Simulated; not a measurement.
System: CO, space group Fm-3m (No. 225) (one of a set of cubic test structures, which need not be the stable phase).

Input of one of the runs behind the figure:
```
crystal:
  lattice:
    - [0.0, 1.974108194441, 1.974108194441]
    - [1.974108194441, 0.0, 1.974108194441]
    - [1.974108194441, 1.974108194441, 0.0]
  atoms:
    - { symbol: C, position: [0, 0, 0] }
    - { symbol: O, position: [0.5, 0.5, 0.5] }
kpoints:
  mp_grid: { grid: [15, 15, 15] }
hamiltonian:
  xc: r2scan
  pseudopotentials: { kind: paw }
scf:
  occupations: { method: fermi_dirac, width: 0.1 }
output:
  forces: true
  stress: true
```

Launched with:
```bash
dft run input.yaml --threads 1
```

Calculation (development build): equation of state of a cubic crystal from periodic Kohn-Sham density functional theory without spin, third-order Birch-Murnaghan fit to the free energies; pressure corrected for the finite basis. Level: r2SCAN.

structure type rock salt; atoms in cell 2; space group number 225; lattice centring face-centred primitive; k mesh 15×15×15; occupation method Fermi–Dirac; occupation width 0.1 eV; wave cutoff 500 eV; datasets soft-1 PAW; density tolerance 1e−07 eV; bands 9; density cutoff ratio 4; search for lower states default.

Describe the result: the energy above the lowest point and pressure against volume. The volume takes the values 7.2223, 7.4578, 7.6933, 7.9288, 8.1643 Å³/atom.

A third-order Birch–Murnaghan fit gives V0 = 7.75 Å³/atom, B0 = 185 GPa and B′ = 3.7. The energy above the lowest point is 22.7 meV/atom at volume 7.2223 Å³/atom and 11.7 meV/atom at 8.1643 Å³/atom; the lowest computed point is at volume 7.6933 Å³/atom (0.0 meV/atom), and no other minimum shows. The pressure falls from 14.8 GPa at volume 7.2223 Å³/atom to −8.8 GPa at 8.1643 Å³/atom, and changes sign near 7.75 Å³/atom.

| volume (Å³/atom) | energy above the lowest point (meV/atom) | pressure (GPa) |
| --- | --- | --- |
| 7.2223 | 22.7 | 14.8 |
| 7.4578 | 6.4 | 7.6 |
| 7.6933 | 0.0 | 1.3 |
| 7.9288 | 2.1 | −4.1 |
| 8.1643 | 11.7 | −8.8 |

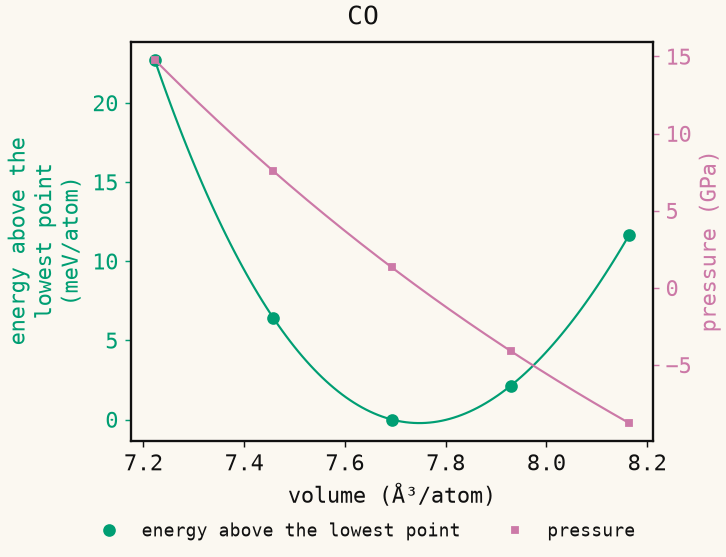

Caveats: cubic model structure, not the ambient form.
